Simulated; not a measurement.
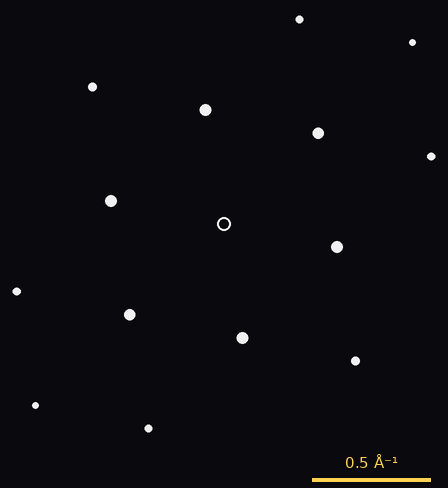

The pattern is a kinematic simulation for 100 kV electrons (no multiple scattering; isotropic B = 1 Å²).

Phase: Fe, space group Immm (No. 71), a = 2.42 Å, b = 3.61 Å, c = 7.45 Å. Structure: coordinates from a relaxation with DFT PBE, scalar-relativistic, plane waves, PAW; the starting structure was generated, so it need not be a known form of this composition.

Measure the pattern against the scale bar and name the zone.

Answer. The spots form a centred rectangular net with both shortest vectors at d = 2.05 Å, 69.1° apart. They index as 0 1 3 and 0 -1 3, so the zone axis is [100]. The zones [001], [331] give nearly the same net, so geometry alone does not settle it; this pattern was computed for [100].

Which reflections of this zone are missing, and why?

Answer. The lattice centring (I) removes all reflections that break h + k + l = 2n; reflections such as 0 0 2, 0 1 -1, 0 1 1 are allowed by the space group alone, but for these atoms absent or too weak to see.

List the strongest reflections.

Answer. Strongest reflections with d > 1.13 Å, one of each family (|F|² from tabulated Gaussian fits of the electron scattering factors, times a small damping for the curvature of the Ewald sphere):

| hkl | d (Å) | I (strongest = 100) |
| --- | --- | --- |
| 0 1 3 | 2.045 | 100 |
| 0 2 0 | 1.803 | 76 |
| 0 0 6 | 1.242 | 29 |

Timing: the PBE cell relaxation behind this (3 atoms in its input) took 3.3 min of wall time on 4 threads (processor not recorded). The program was a development build.
